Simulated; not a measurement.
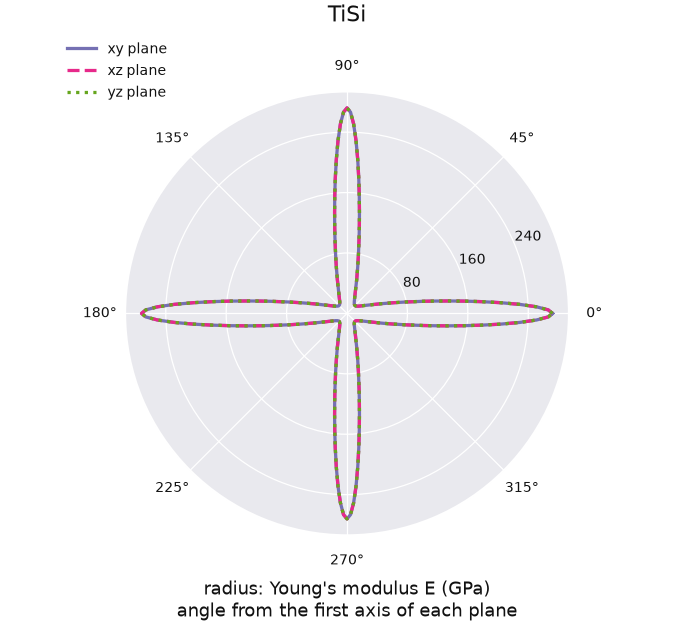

Method: elastic stress-strain coefficients at zero temperature from small strains of the given cell, Voigt order xx yy zz yz xz xy, Cartesian axes of the cell vectors; plane waves with PAW datasets, Γ-centred k mesh. Level: PBEsol, no spin polarisation.

wave cutoff 420 eV; k mesh 10×10×10; occupations Fermi–Dirac; smearing width 0.15 eV; ions relaxed; strain amplitude 0.005.

Starting cell:
```
CELL_PARAMETERS angstrom
0.00000 2.51760 2.51760
2.51760 0.00000 2.51760
2.51760 2.51760 0.00000
ATOMIC_POSITIONS crystal
Ti 0.00000 0.00000 0.00000
Si 0.50000 0.50000 0.50000
```

Figure. Young's modulus as a function of direction in the xy, xz and yz planes for TiSi, space group Fm-3m (No. 225) (cell built by us, not taken from a database).

Over all directions E runs from 11.3 to 272.1 GPa, a ratio of 24, a strong anisotropy; the crystal is close to a mechanical instability, so the softest values aren't well resolved. E is 272.1 GPa along x, y and z alike, and 11.3 GPa along the body diagonal x + y + z. The Hill averages are K = 123.2 GPa and G = 28.3 GPa, Poisson's ratio 0.39; K/G = 4.35.

Note: metal sensitive to the k mesh.

Time and hardware: the PBEsol elastic-constant run behind this (2 atoms in its input) needed 18 s (wall time) on 4 threads of Intel Xeon at 2.5 GHz (Skylake/Cascade Lake), with a peak memory of 0.42 GiB. Command: `dft run input.yaml --threads 4 --pin off --max-ram 12288MiB --backend cpu --events-out ev --progress --plain --runs-dir out`. The host was shared, and the program was a development build.
